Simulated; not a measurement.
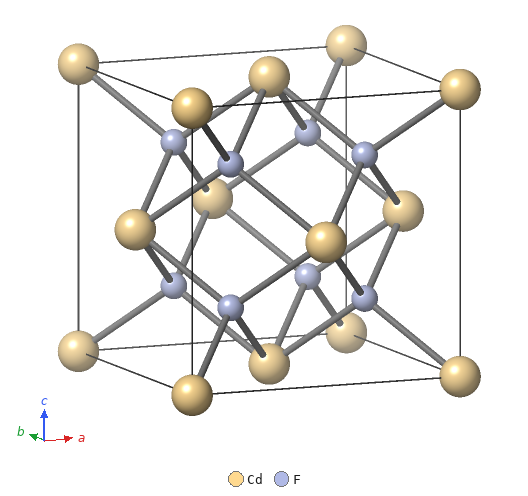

A ball-and-stick rendering, viewed slightly off an axis. The frame is the conventional unit cell; atoms at its boundary are shown with their periodic copies. Cell: a = 5.48 Å, b = 5.48 Å, c = 5.48 Å, α = 90.00°, β = 90.00°, γ = 90.00°.

Source of the structure: a structure based on an entry of the Crystallography Open Database. Earlier steps of the study may have refined or changed the cell and positions. An electronic-structure calculation with the program was run on it.

### Caption:

Formula: CdF2. It belongs to space group Fm-3m (No. 225) and has a face-centred cubic lattice. Prototype: fluorite (CaF₂ type). One cell contains 4 Cd, 8 F, 12 atoms in all. Cd is coordinated by eight F in a cubic arrangement at about 2.4 Å. The F atoms are each bonded to four Cd in a tetrahedral arrangement at about 2.4 Å. The bonds build a three-dimensional framework.

Results below were computed with an electronic-structure code, DFT PBE, scalar-relativistic, plane waves, PAW; the settings were cutoff 420 eV, k-points about 0.25 Å⁻¹ apart, Gaussian smearing of 0.02 eV, no spin polarisation.

### Is it conducting or gapped at this level?

A semiconductor at this level, with a gap of 2.92 eV, indirect.

### How are the electrons shared out in a Bader analysis?

Cd +1.48 e; F -0.74 e.

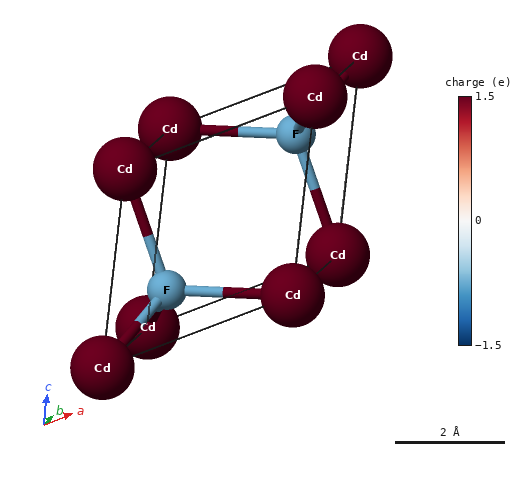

The atoms coloured by those charges. The run's cell of 3 atoms is drawn, so axes and origin can differ from the first picture.

### Is the structure in equilibrium?

Yes. All forces vanish to within 0.01 eV/Å. The pressure is 0.0 GPa, close to zero.

Cost: the PBE single point behind this (3 atoms in its input) took 18 s of wall time on one thread of Intel Xeon Platinum 8375C (Ice Lake), with a peak memory of 0.35 GiB. Command: `dft run input.yaml --threads 1 --pin off --max-ram 2048MiB --backend cpu --events-out ev --progress --plain --runs-dir out`. The host was shared with other jobs. The program was a development build.
